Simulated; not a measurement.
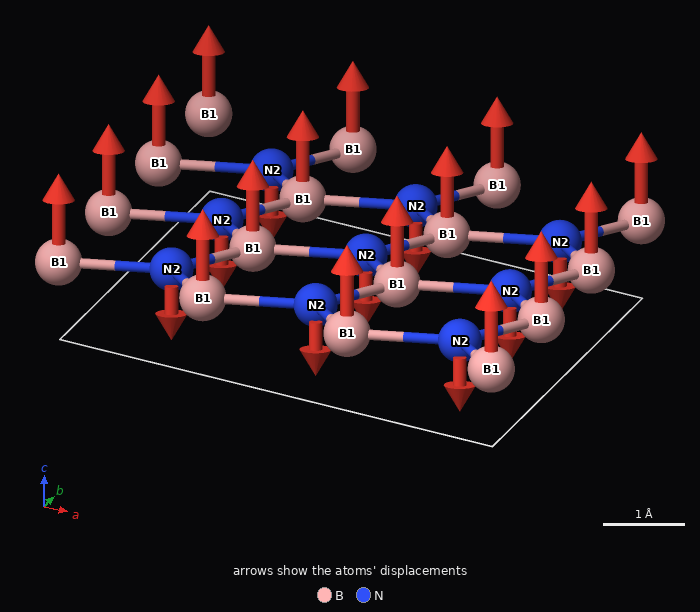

The lowest optical mode of a free-standing layer of BN (a generated structure), space group P-6m2 (No. 187), at the zone centre. The red arrows are the displacements of the atoms (eigenvector over the root of the mass), of arbitrary overall length and sign. Style: ball-and-stick. Shown: the 3 × 3 repeat of the cell, outlined in the plane, without the vacuum, slightly off an axis.

Theory: DFT PBE, scalar-relativistic, plane waves, PAW.

Input file:
```yaml
crystal:
  lattice:
    - [2.5120567591, -0.0042231007, 0.0]
    - [-1.2523710671, 2.1776165195, 0.0]
    - [0.0, 0.0, 23.9015998]
  atoms:
    - { symbol: B, position: [0.9940399267, 0.9945740783, 0.3137865274] }
    - { symbol: "N", position: [0.6607065933, 0.3279074117, 0.3137865274] }
  periodic: [true, true, false]
basis:
  ecutwfc: 420
kpoints:
  mp_grid: { grid: [12, 12, 1] }
hamiltonian:
  xc: pbe
scf:
  occupations: { method: fixed }
output:
  eigenvalues: true
phonons:
  method: dfpt
  eigenvectors: true
  qmesh: [3, 3, 1]
  temperatures: { t_max: 1000, t_step: 100 }
  qpath:
    path:
      - [[0.0, 0.0, 0.0], [0.5, 0.0, 0.0], [0.33333333, 0.33333333, 0.0], [0.0, 0.0, 0.0], [0.0, 0.0, 0.5], [0.5, 0.0, 0.5], [0.33333333, 0.33333333, 0.5], [0.0, 0.0, 0.5]]
      - [[0.5, 0.0, 0.5], [0.5, 0.0, 0.0]]
      - [[0.33333333, 0.33333333, 0.5], [0.33333333, 0.33333333, 0.0]]
    npoints: 8
```

Command:
```bash
dft run input.yaml --threads 1 --pin off --max-ram 2048MiB --backend cpu --events-out ev --progress --plain --runs-dir out
```

Frequencies are those without the non-analytic (LO–TO) term.

Q: Is this crystal at a minimum with respect to the drawn distortion?

A: Yes: this softest mode has a real frequency, and so have all others here. That speaks for this wave vector alone: the rest of the zone isn't judged here. This is the A₂″ mode at 801 cm⁻¹, the lowest optical level, infrared-active by symmetry. The B sublattice moves against the N sublattice, along c of the drawn cell; the B–N bond lengths don't change to first order, so for these it is a bending, tilting or sliding motion; the kinetic energy is shared as B 56 %, N 44 %.

Cost: the PBE phonon run behind this took 3 min of wall time on one thread of Intel Xeon 6975P-C (Granite Rapids), with a peak memory of 0.74 GiB. The host was shared, and the program was a development build.
